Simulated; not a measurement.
**NbC: LDA, GGA and meta-GGA on one cell**

Aim: hold the geometry of NbC and change the functional (LDA, PBEsol, r²SCAN), with LAPW and PAW, to see how pressure and electronic structure move. Some runs scale the volume too.

Method: DFT, scalar-relativistic, functionals as named in each step.

1 further run of the same task is left out (set aside as unsound or not needed).

## 1. Starting point

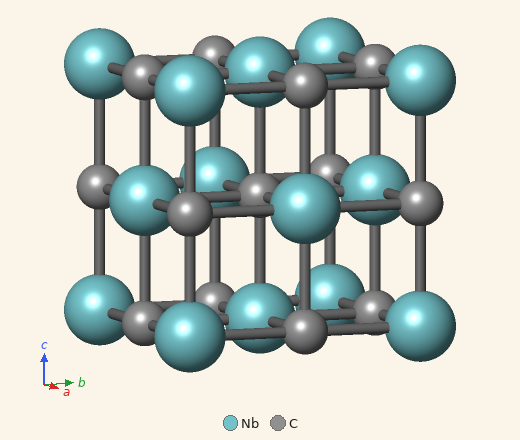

The starting structure, seen slightly off an axis (niobium teal, carbon grey). Atoms on the faces are drawn again on the opposite ones. The cell drawn here is the conventional one.

As a file:

```
CELL_PARAMETERS angstrom
0.00000 2.24270 2.24270
2.24270 0.00000 2.24270
2.24270 2.24270 0.00000
ATOMIC_POSITIONS crystal
Nb 0.00000 0.00000 0.00000
C 0.50000 0.50000 0.50000
```

Atoms are numbered in the order of the input: Nb1, C2.

## 2. LDA, LAPW

input.yaml reads:

```yaml
crystal:
  lattice:
    - [0.0, 2.2426959394, 2.2426959394]
    - [2.2426959394, 0.0, 2.2426959394]
    - [2.2426959394, 2.2426959394, 0.0]
  atoms:
    - { symbol: Nb, position: [0.0, 0.0, 0.0] }
    - { symbol: C, position: [0.5, 0.5, 0.5] }
kpoints:
  mp_grid: { grid: [16, 16, 16] }
  band_path:
    path:
      - [0.0, 0.0, 0.0]
      - [0.5, 0.0, 0.5]
      - [0.625, 0.25, 0.625]
      - [0.375, 0.375, 0.75]
      - [0.0, 0.0, 0.0]
      - [0.5, 0.5, 0.5]
      - [0.5, 0.25, 0.75]
      - [0.5, 0.0, 0.5]
    npoints: 5
scf:
  occupations: { method: fermi_dirac, width: 0.08 }
hamiltonian:
  xc: lda
  pseudopotentials: { kind: all_electron, lapw: { basis_error: 0.001 } }
output:
  forces: true
  stress: true
  eigenvalues: true
```

Log, cut to the lines that bear on the results:

```text
LAPW: plane waves up to 8.666 Å⁻¹, error target 1.0e-3 eV per atom; small_component_spin mean_spin; C in spheres of 0.987 Å, 6 of its electrons in bands, Dirac shells []; Nb in spheres of 1.256 Å, 31 of its electrons in bands, Dirac shells []
[...]
Pseudopotentials: kind: all_electron
Pseudopotential: Nb, LAPW, valence charge 31, Koelling and Harmon's equation, gaussian nucleus
Pseudopotential: C, LAPW, valence charge 6, Koelling and Harmon's equation, gaussian nucleus
Functional definition: SPW92
[...]
Crystal: 2 atoms, lattice volume = 22.560 Å³
Basis set: ecut = 286.11551410389177 eV, 259 PW (Γ), exchange–correlation at level 2
Bands: 23, of which v1, the nominal top of the filled ones, is band 19 counted from 1 (18 counted from 0)
Symmetry: 48 space group operations
Space group: Fm-3m (ITA 225), of the structure as read, at distance tolerance 2.8e-5 Å
k-points: 145 of 4096
[...]
SCF iter   1: F=—  HF=-104870.084850 eV  |F-HF|=—  |Δ(HF+E_count)|=         —  Δρ=1.76e-1  dr2=9.26e0  ethr=2.50e-2  ⟨swp⟩=2.0  Hψ=21158  notcnv=0
[...]
the basis was enlarged: its passes take 39.9 KiB over the memory plan, 1 of 1 planned eigensolver slots
[...]
SCF iter  10: F=-104866.347142 eV  HF=-104866.347142 eV  |F-HF|=4.12e-9  |Δ(HF+E_count)|=   8.10e-8  Δρ=5.97e-6  dr2=9.24e-9  ethr=1.05e-9  ⟨swp⟩=2.0  Hψ=10867  notcnv=0
[...]
NSCF: frozen V_eff on 36 k-points
SCF converged after 10 iterations
Free energy (F): -104866.347142 eV
[...]
E sigma→0 (E₀):  -104866.339351 eV
Entropy (-TS):   -0.015581 eV (-7.790 meV/atom)
Fermi energy:    20.078642 eV
[...]
--- Forces (eV/Å), atoms counted from 1 ---
  atom   1  Nb    -0.00000000     0.00000000     0.00000000
  atom   2  C      0.00000000     0.00000000     0.00000000
[...]
--- Stress (GPa, compression-positive) ---
      -12.021811      -0.000000      -0.000000
       -0.000000     -12.021811       0.000000
       -0.000000       0.000000     -12.021811
  P = ⅓ Tr σ = -12.0218 GPa (-120.218 kbar)
--- Band table (eV; the first three rows and the last of 145) ---
[...]
```

Wall time 33 s (1 thread, shared host).

Read from it: pressure -12.02 GPa; no gap.

## 3. LDA, PAW

input.yaml: that of step 2 with these lines changed.

```diff
@@ -25,3 +25,3 @@
   xc: lda
-  pseudopotentials: { kind: all_electron, lapw: { basis_error: 0.001 } }
+  pseudopotentials: { kind: paw }
 output:
@@ -30 +30,2 @@
   eigenvalues: true
+  efg: { contact_densities: true }
```

Log, cut to the lines that bear on the results:

```text
Nb: output.efg is read without spin–orbit coupling, which moves field gradients at and beside such atoms by some per cent and up to a factor of two; PAW files take it under magnetization.noncollinear and magnetization.spin_orbit
[...]
Pseudopotentials: kind: paw
Pseudopotential: Nb, paw, valence charge 13, recommended cutoff 420 eV (normal)
Pseudopotential: C, paw, valence charge 4, recommended cutoff 420 eV (normal)
[... 1 set-up line as earlier in the session ...]
[...]
Crystal: 2 atoms, lattice volume = 22.560 Å³
Basis set: ecut = 420 eV, 459 PW (Γ)
Bands: 13, of which v1, the nominal top of the filled ones, is band 9 counted from 1 (8 counted from 0)
[... 2 set-up lines as earlier in the session ...]
k-points: 145 of 4096
[...]
  atom   1  Nb    -0.00000000     0.00000000     0.00000000
  atom   2  C      0.00000000    -0.00000000    -0.00000000
[...]
--- Stress (GPa, compression-positive) ---
      -12.015715      -0.000000      -0.000000
       -0.000000     -12.015715      -0.000000
       -0.000000      -0.000000     -12.015715
  P = ⅓ Tr σ = -12.0157 GPa (-120.157 kbar)
--- PAW observables at the nuclei: V_zz in 10²¹ V/m², potentials from the cell's mean, atoms counted from 1 ---
  atom   1  Nb V_zz =    -0.000000   η = 0.0000   by run symmetry: forbidden
            electrostatic potential = -6144.283097 V   contact ρ = 538570.836198 e/Å³
  atom   2  C  V_zz =    +0.000000   η = 0.0000   by run symmetry: forbidden
            electrostatic potential = -426.189081 V   contact ρ = 852.754116 e/Å³
--- Band table (eV; the first three rows and the last of 145) ---
  k-point 0: bands = ["-37.3018", "-13.0860", "-13.0860", "-13.0860", "5.0480", "16.9731", "16.9731", "16.9731", "18.0791", "18.0791", "18.0791", "18.6294", "18.6294", "25.8784", "28.2493", "40.4304", "40.4304"]
[...]
```

Wall time 7.7 s (1 thread, shared host).

In short: pressure -12.02 GPa; no gap.

## 4. PBEsol, LAPW

input.yaml: that of step 3 with these lines changed.

```diff
@@ -24,4 +24,4 @@
 hamiltonian:
-  xc: lda
-  pseudopotentials: { kind: paw }
+  xc: pbesol
+  pseudopotentials: { kind: all_electron, lapw: { basis_error: 0.001 } }
 output:
@@ -30,2 +30 @@
   eigenvalues: true
-  efg: { contact_densities: true }
```

Log, cut to the lines that bear on the results:

```text
LAPW: plane waves up to 8.668 Å⁻¹, error target 1.0e-3 eV per atom; small_component_spin mean_spin; C in spheres of 0.985 Å, 6 of its electrons in bands, Dirac shells []; Nb in spheres of 1.258 Å, 31 of its electrons in bands, Dirac shells []
[...]
[... 3 set-up lines as earlier in the session ...]
Functional definition: PBEsol
[...]
Crystal: 2 atoms, lattice volume = 22.560 Å³
Basis set: ecut = 286.2366013639474 eV, 259 PW (Γ), exchange–correlation at level 2
Bands: 23, of which v1, the nominal top of the filled ones, is band 19 counted from 1 (18 counted from 0)
[... 2 set-up lines as earlier in the session ...]
k-points: 145 of 4096
[...]
the basis was enlarged: its passes take 136.3 KiB over the memory plan, 1 of 1 planned eigensolver slots
[...]
SCF iter  10: F=-104922.764130 eV  HF=-104922.764130 eV  |F-HF|=2.53e-9  |Δ(HF+E_count)|=   6.28e-8  Δρ=5.77e-6  dr2=8.33e-9  ethr=7.89e-10  ⟨swp⟩=2.0  Hψ=10868  notcnv=0
[...]
NSCF: frozen V_eff on 36 k-points
SCF converged after 10 iterations
Free energy (F): -104922.764130 eV
[...]
E sigma→0 (E₀):  -104922.756412 eV
Entropy (-TS):   -0.015435 eV (-7.717 meV/atom)
Fermi energy:    20.243349 eV
[...]
--- Forces (eV/Å), atoms counted from 1 ---
  atom   1  Nb    -0.00000000     0.00000000     0.00000000
  atom   2  C      0.00000000    -0.00000000    -0.00000000
[...]
--- Stress (GPa, compression-positive) ---
       -7.254465      -0.000000       0.000000
       -0.000000      -7.254465      -0.000000
        0.000000      -0.000000      -7.254465
  P = ⅓ Tr σ = -7.2545 GPa (-72.545 kbar)
--- Band table (eV; the first three rows and the last of 145) ---
[...]
```

Run time: 33 s. Hardware: 1 thread, shared host.

In short: pressure -7.25 GPa; no gap.

## 5. PBEsol, PAW

input.yaml: that of step 4 with these lines changed.

```diff
@@ -25,3 +25,3 @@
   xc: pbesol
-  pseudopotentials: { kind: all_electron, lapw: { basis_error: 0.001 } }
+  pseudopotentials: { kind: paw }
 output:
@@ -30 +30,2 @@
   eigenvalues: true
+  efg: { contact_densities: true }
```

Log, cut to the lines that bear on the results:

```text
Nb: output.efg is read without spin–orbit coupling, which moves field gradients at and beside such atoms by some per cent and up to a factor of two; PAW files take it under magnetization.noncollinear and magnetization.spin_orbit
[...]
[... 4 set-up lines as earlier in the session ...]
[...]
Crystal: 2 atoms, lattice volume = 22.560 Å³
Basis set: ecut = 420 eV, 459 PW (Γ), exchange–correlation on 48×48×48 points (8 copies of the dense FFT grid, shifted against one another)
Bands: 13, of which v1, the nominal top of the filled ones, is band 9 counted from 1 (8 counted from 0)
[... 2 set-up lines as earlier in the session ...]
k-points: 145 of 4096
[...]
  atom   1  Nb    -0.00000000    -0.00000000    -0.00000000
  atom   2  C      0.00000000    -0.00000000    -0.00000000
[...]
--- Stress (GPa, compression-positive) ---
       -7.217335       0.000000       0.000000
       -0.000000      -7.217335      -0.000000
        0.000000       0.000000      -7.217335
  P = ⅓ Tr σ = -7.2173 GPa (-72.173 kbar)
--- PAW observables at the nuclei: V_zz in 10²¹ V/m², potentials from the cell's mean, atoms counted from 1 ---
  atom   1  Nb V_zz =    -0.000000   η = 0.0000   by run symmetry: forbidden
            electrostatic potential = -6143.992641 V   contact ρ = 540032.107227 e/Å³
  atom   2  C  V_zz =    -0.000000   η = 0.0000   by run symmetry: forbidden
            electrostatic potential = -425.884039 V   contact ρ = 862.102833 e/Å³
--- Band table (eV; the first three rows and the last of 145) ---
  k-point 0: bands = ["-37.1771", "-12.9352", "-12.9352", "-12.9352", "5.0958", "17.1388", "17.1388", "17.1388", "18.2562", "18.2562", "18.2562", "18.7920", "18.7920", "25.9468", "28.3156", "40.4952", "40.4952"]
[...]
```

Run time: 6.9 s. Hardware: 1 thread, shared host.

Result: pressure -7.22 GPa; no gap.

## 6. PBEsol, LAPW, volume × 1.04

input.yaml reads:

```yaml
crystal:
  lattice:
    - [0.0, 2.2722084809, 2.2722084809]
    - [2.2722084809, 0.0, 2.2722084809]
    - [2.2722084809, 2.2722084809, 0.0]
  atoms:
    - { symbol: Nb, position: [0.0, 0.0, 0.0] }
    - { symbol: C, position: [0.5, 0.5, 0.5] }
kpoints:
  mp_grid: { grid: [16, 16, 16] }
scf:
  occupations: { method: fermi_dirac, width: 0.08 }
hamiltonian:
  xc: pbesol
  pseudopotentials: { kind: all_electron, lapw: { basis_error: 0.001 } }
output:
  forces: true
  stress: true
  eigenvalues: true
```

Log, cut to the lines that bear on the results:

```text
LAPW: plane waves up to 8.559 Å⁻¹, error target 1.0e-3 eV per atom; small_component_spin mean_spin; C in spheres of 0.998 Å, 6 of its electrons in bands, Dirac shells []; Nb in spheres of 1.274 Å, 31 of its electrons in bands, Dirac shells []
[...]
[... 4 set-up lines as earlier in the session ...]
[...]
Crystal: 2 atoms, lattice volume = 23.463 Å³
Basis set: ecut = 279.1170543846972 eV, 259 PW (Γ), exchange–correlation at level 2
Bands: 23, of which v1, the nominal top of the filled ones, is band 19 counted from 1 (18 counted from 0)
[... 1 set-up line as earlier in the session ...]
Space group: Fm-3m (ITA 225), of the structure as read, at distance tolerance 2.9e-5 Å
k-points: 145 of 4096
[...]
SCF iter   1: F=—  HF=-104926.331315 eV  |F-HF|=—  |Δ(HF+E_count)|=         —  Δρ=1.68e-1  dr2=9.01e0  ethr=2.44e-2  ⟨swp⟩=2.0  Hψ=20713  notcnv=0
[...]
the basis was enlarged: its passes take 136.3 KiB over the memory plan, 1 of 1 planned eigensolver slots
[...]
SCF iter  10: F=-104922.692927 eV  HF=-104922.692927 eV  |F-HF|=3.43e-9  |Δ(HF+E_count)|=   6.83e-8  Δρ=7.05e-6  dr2=1.34e-8  ethr=1.04e-9  ⟨swp⟩=2.0  Hψ=10870  notcnv=0
[...]
SCF converged after 10 iterations
Free energy (F): -104922.692927 eV
[...]
E sigma→0 (E₀):  -104922.684834 eV
Entropy (-TS):   -0.016186 eV (-8.093 meV/atom)
Fermi energy:    19.371026 eV
[...]
--- Forces (eV/Å), atoms counted from 1 ---
  atom   1  Nb    -0.00000000     0.00000000    -0.00000000
  atom   2  C      0.00000000    -0.00000000     0.00000000
[...]
--- Stress (GPa, compression-positive) ---
      -17.657371      -0.000000       0.000000
       -0.000000     -17.657371       0.000000
        0.000000       0.000000     -17.657371
  P = ⅓ Tr σ = -17.6574 GPa (-176.574 kbar)
--- Band table (eV; the first three rows and the last of 145) ---
[...]
```

Run time: 32 s. Hardware: 1 thread, shared host.

Result: pressure -17.66 GPa; no gap.

(Part 1 of 2 ends here.)
